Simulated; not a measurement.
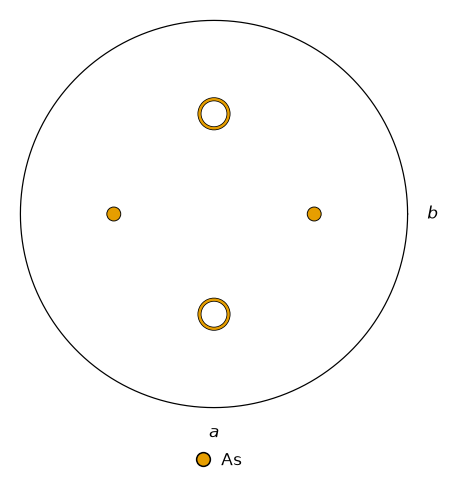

Crystal: AlGaAs2, the input geometry of an electronic-structure calculation (not necessarily at equilibrium); the starting structure was generated, so it need not be a known form of this composition. Directions from one gallium atom at (1/2, 1/2, 1/2) to its bonded neighbours, in stereographic projection down c (filled: above the plane of the page or in it, open: below). The drawing is computed from the coordinates (standard cell, symmetry found to 0.002 Å).

Neighbours are counted up to 2.94 Å for As; other elements are left out.

```
Al As Ga
1.0
     4.01551    0.00000    0.00000
     0.00000    4.01551    0.00000
     0.00000    0.00000    5.66230
Al As Ga
1 2 1
Cartesian
  0.0000 0.0000 0.0000
  0.0000 2.0078 1.4115
  2.0078 0.0000 4.2509
  2.0078 2.0078 2.8312
```

Question: How many neighbours are there, and at what angles?

Answer: 4: 4 As at 2.46 Å. Angles between bonds: 109° (6×).

Question: What is the site's symmetry in the crystal?

Answer: Point group -42m (D2d), order 8: one −4 axis, two twofold axes, two mirror planes. In No. 115, P-4m2 this is Wyckoff position 1c.

The PBEsol single point behind this (4 atoms in its input) took 3.3 s (wall time) on 4 threads of Arm Neoverse N1, with a peak memory of 0.44 GiB. Command: `dft run input.yaml --threads 4 --pin off --max-ram 3686MiB --backend cpu --events-out ev --progress --plain --runs-dir out`. The host was shared, and the program was a development build.
